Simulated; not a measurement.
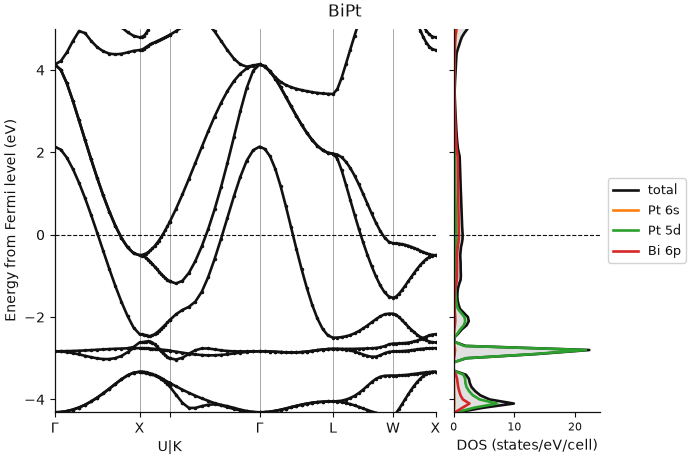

Band structure and density of states. Energies are counted from the Fermi level. The partial curves are projected on Löwdin-orthogonalised atomic shells.

Calculation on BiPt, space group F-43m (No. 216), 2 atoms in the cell, zincblende type.

DFT r2SCAN, scalar-relativistic, plane waves, PAW, no spin polarisation, 10×10×10 k mesh, 500 eV cutoff.

### Metal, semiconductor or insulator?

A metal: 3 bands cross the Fermi level along this path.

### On which lines of the path do bands cross the Fermi level?

Bands cross the Fermi level on Γ–X, X–U, K–Γ, Γ–L and L–W, and not on W–X.

### What carries the states at the Fermi level?

By projected weight, the states within 0.3 eV of the Fermi level are Bi 6p (60 %) and Pt 5d (30 %).

### What is the density of states at the Fermi level?

The density of states at the Fermi level is about 1.4 per eV and cell (mean within 0.25 eV), or 0.71 per atom.

The structure was built from a prototype or by substitution, so it need not be a known phase. Spin-orbit coupling is left out, which matters for Bi and Pt.

Time and hardware: the r2SCAN single point behind this (2 atoms in its input) took 70 s of wall time on 2 threads of Arm Neoverse N1, with a peak memory of 0.55 GiB. Launch command: `dft run input.yaml --threads 2 --pin off --max-ram 2662MiB --backend cpu --events-out ev --progress --plain --runs-dir out`. The host was shared, and the program was a development build.
